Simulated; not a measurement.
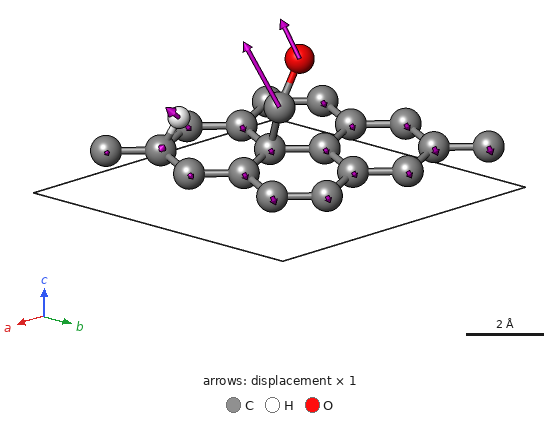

This is a relaxation of a slab of composition HC19O. The starting structure is drawn; purple arrows show the displacements, at their true length.

A ball-and-stick model of the cell of the calculation, outlined in the plane, without the vacuum (origin shifted), seen from a free direction.

It is HCO on graphene monolayer, set down by a guess. The run was meant to prepare an end point of a later path (dissociation) calculation, from a guessed geometry; whether the relaxed structure still is that end point isn't judged here.

The calculation used DFT PBEsol, scalar-relativistic, plane waves, PAW. Settings: plane-wave cutoff 420 eV; k-point mesh 2 × 2 × 1; occupations fermi dirac; smearing width 0.05 eV; collinear spin; atoms relaxed in a fixed cell; force threshold 0.03 eV/Å; at most 60 steps.

### Which element moves most?

Carbon: up to 1.97 Å, against 1.17 Å for oxygen.

### What happened in the run?

The largest move relative to the structure's centre is that of a C atom, 1.97 Å at 40° to the normal (+c side). Largest moves by element: C 1.97 Å, O 1.17 Å, H 0.52 Å. The cell doesn't change. Among the contacts that change: C–C 1.949 → 3.887 Å, C–C 1.564 → 3.289 Å, C–C 1.949 → 3.635 Å, C–O 1.373 → 1.133 Å. Near contacts open: C–C (1.56 → 3.29 Å). Among the angles between lasting bonds that change: C–C–H 77.4° → 102.5°, C–C–H 77.4° → 102.3°, C–C–H 115.8° → 103.5°. After 32 accepted moves (38 points after the start) the energy has fallen by 5.474 eV per cell of the calculation. Largest force component: 9.9 eV/Å at the start, 0.013 eV/Å at the end. The line search rejected the trial steps at points 20, 23, 29, 32, 36 of the run, counted from 0. 1 step only repeated the SCF at the same geometry. The forces were under the threshold at step 27 (counted from 0), but the run went on from there.

Limits of the set-up: the periodic images lie only 7.4 Å apart, so the values are limited by the cell's size.

Cost: the PBEsol relaxation behind this (21 atoms in its input) took 7.8 min of wall time on 2 threads of Arm Neoverse V1. Launch command: `dft run input.yaml --threads 2 --pin off --max-ram 5120MiB --backend cpu --events-out ev --progress --plain --runs-dir out`. The host was shared, so the time is rough. The program was a development build.
